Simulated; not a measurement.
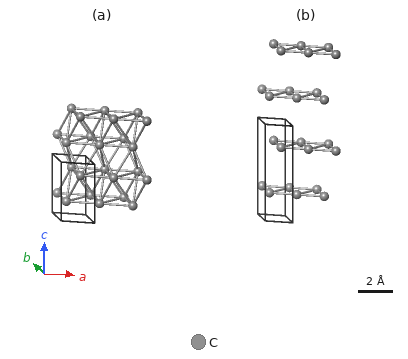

The structure of a crystal of C (built on the hcp_194 type) before (left) and after (right) a relaxation, at one scale.

The picture is a ball-and-stick view of the cell of the calculation, repeated 3 × 2 × 2 with one cell outlined, seen slightly off an axis.

Case: hcp type (P6_3/mmc, No. 194).

Theory: DFT PBEsol, scalar-relativistic, plane waves, PAW. (plane-wave cutoff 420 eV; k-point mesh 30 × 30 × 16; occupations gaussian; smearing width 0.1 eV; no spin polarisation; cell and atoms relaxed; force threshold 0.01 eV/Å; at most 80 steps)

Question: What changed between the two?

Answer: The run was cut off at its time limit before it had confirmed the relaxation, so the last structure need not be the relaxed one. No atom moves by more than 0.005 Å relative to the cell. The volume changes by +11.8 %, with a = b 2.063 → 1.701 Å (−17.5 %), c 3.645 → 5.991 Å (+64.4 %). Near-neighbour distances that change, for instance: C–C 2.177 → 3.153 Å, C–C 2.063 → 1.701 Å. The space group stays P6_3/mmc (No. 194). The energy falls by 483 meV per atom in 21 accepted moves (23 points after the start). All forces vanish by symmetry, so only the cell relaxes. Pressure: −2.32 GPa at the start and 1.75 GPa at the end. At 2 points the geometry stayed and the basis and grid were re-selected for the new cell (energy shift of 117 meV per atom at most each time).

Cost: the PBEsol cell relaxation behind this (2 atoms in its input) was stopped at its time limit after 2.1 min of wall time on one thread (processor not recorded). The program was a development build.
